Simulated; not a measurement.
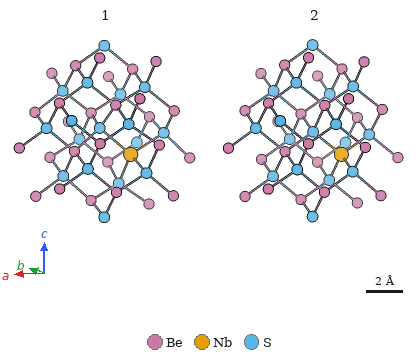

Two geometries of a defect cell of composition Be₃₁NbS₃₁, drawn at one scale. One is the start of a relaxation, the other its converged end. Style: ball-and-stick. Shown: the atoms within 5.8 Å of the atom that moves most (axes of the cell of the calculation (origin shifted)), from a free direction.

Method: DFT, PBEsol, PAW, plane waves. Set-up: plane-wave cutoff 420 eV; k-point mesh 1 × 1 × 1; mesh shifted by (0.25, 0.25, 0.25); collinear spin; atoms relaxed in a fixed cell; force threshold 0.03 eV/Å; at most 80 steps.

> Which of the two is the end point?

Structure 1 is the relaxed one. The atom that moves furthest is an S atom (0.33 Å along [1 1 1]). By element the largest moves are S 0.33 Å, Be 0.21 Å, Nb 0.10 Å. The lattice vectors keep their values. Among the contacts that change: Nb–S 2.048 → 2.355 Å, Nb–S 2.068 → 2.347 Å, Nb–S 2.089 → 2.357 Å, Nb–S 2.125 → 2.348 Å. Among the angles between lasting bonds that change: Be–S–Nb 110.1° → 101.1°, Be–S–Nb 111.0° → 102.1°, S–Be–S 109.7° → 101.0°. After 5 geometry steps the energy has fallen by 3.795 eV per cell of the calculation. The largest force component goes from 4.6 to 0.024 eV/Å.

The PBEsol relaxation behind this (63 atoms in its input) took 15 s (wall time) on one NVIDIA GB300 GPU, with 8 threads of Arm Neoverse V2. Command: `dft run in.yaml --threads 8 --pin off --max-ram 118750MiB --runs-dir r --events-out ev --progress --plain --backend cuda --devices 0,`. The host was shared, so the time is rough. The program was a development build.
